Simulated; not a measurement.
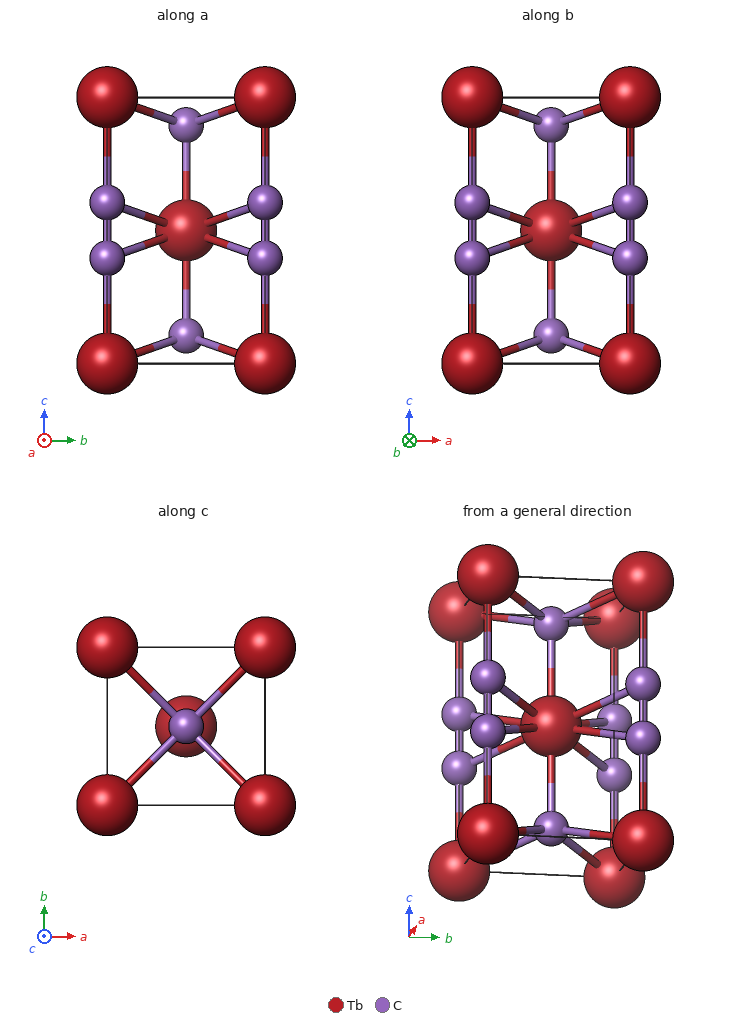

A ball-and-stick rendering, viewed along the a axis, along the b axis, along the c axis and from a general direction. The edges of the conventional unit cell are marked.

**Count the atoms and give the formula.**

TbC₂. The cell holds 2 Tb, 4 C, counting shared atoms by their share.

**What kind of lattice is this?**

Body-centred tetragonal.

**What space-group symmetry does the structure have?**

I4/mmm (No. 139), with Tb on 2a and C on 4e.

**What does the coordination shell of Tb look like?**

Ten C.

**Does the bonding give isolated units, chains, sheets or a framework?**

The bonds build a three-dimensional framework.

The structure was taken from a structure type known for this compound. Earlier steps of the study may have refined or changed the cell and positions. The program was used for an electronic-structure calculation on it.

Run time: the PBE single point behind this (6 atoms in its input) took 2.7 min of wall time on 2 threads of Arm Neoverse V2, with a peak memory of 1.3 GiB. The host was shared with other jobs. The program was a development build.
